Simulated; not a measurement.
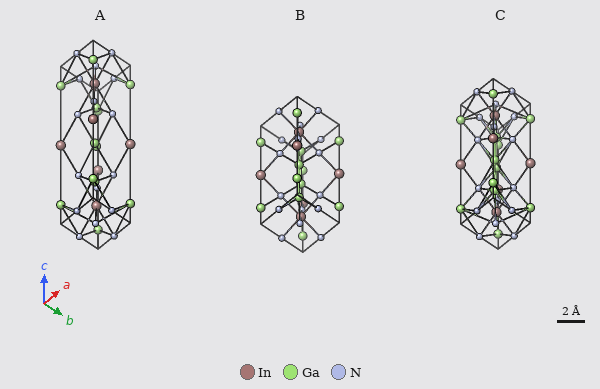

3 geometries from one relaxation of a crystal of InGa₂N₃ (a generated structure, set up in R-3m) (coarse preliminary run), in shuffled order. Style: ball-and-stick. Shown: the conventional cell (3 times the calculation's cell), from a free direction. Lengths and directions refer to the drawn axes.

Method: DFT PBE, scalar-relativistic, plane waves, PAW. Settings: plane-wave cutoff 420 eV; k-point mesh 6 × 6 × 6; occupations gaussian; smearing width 0.1 eV; no spin polarisation; cell and atoms relaxed; force threshold 0.04 eV/Å; at most 70 steps.

Put them in the order of the run, from the start to the converged end.

A, C, B. They are steps 0, 5, 14, at +967 meV per atom, +508 meV per atom relative to the last. The largest moves relative to the cell, 0.36 Å, are those of Ga atoms. N and In stay in place. Cell: a = b 5.224 → 5.890 Å (+12.7 %), c 13.072 → 8.137 Å (−37.7 %). Volume −20.9 %. Near-neighbour distances that change, for instance: Ga–N 3.145 → 2.177 Å, Ga–Ga 3.195 → 2.706 Å, In–N 2.650 → 2.175 Å, Ga–N 3.062 → 3.241 Å. New near contacts form, among them: Ga–N (3.15 → 2.18 Å). Among the angles between lasting bonds that change: N–In–N 120.9° → 94.8°, N–In–N 59.1° → 85.2°. The space group stays R-3m (No. 166). Over 12 accepted moves (14 points after the start) the energy falls by 967 meV per atom. Largest force component: 0.41 eV/Å at the start, 0.012 eV/Å at the end. Pressure: −12.76 GPa at the start and 0.06 GPa at the end. At 2 points the geometry stayed and the basis and grid were re-selected for the new cell (energy shift of 11.4 meV per atom at most each time).

Cost: a run of the PBE cell relaxation behind this (6 atoms in its input) needed 2.6 min (wall time) on one thread of AMD EPYC 7R43 (Zen 3), with a peak memory of 0.48 GiB. The command was `dft run input.yaml --threads 1 --pin off --max-ram 2560MiB --backend cpu --events-out ev --progress --plain --runs-dir out`. The host was shared, so the time is rough. The program was a development build.
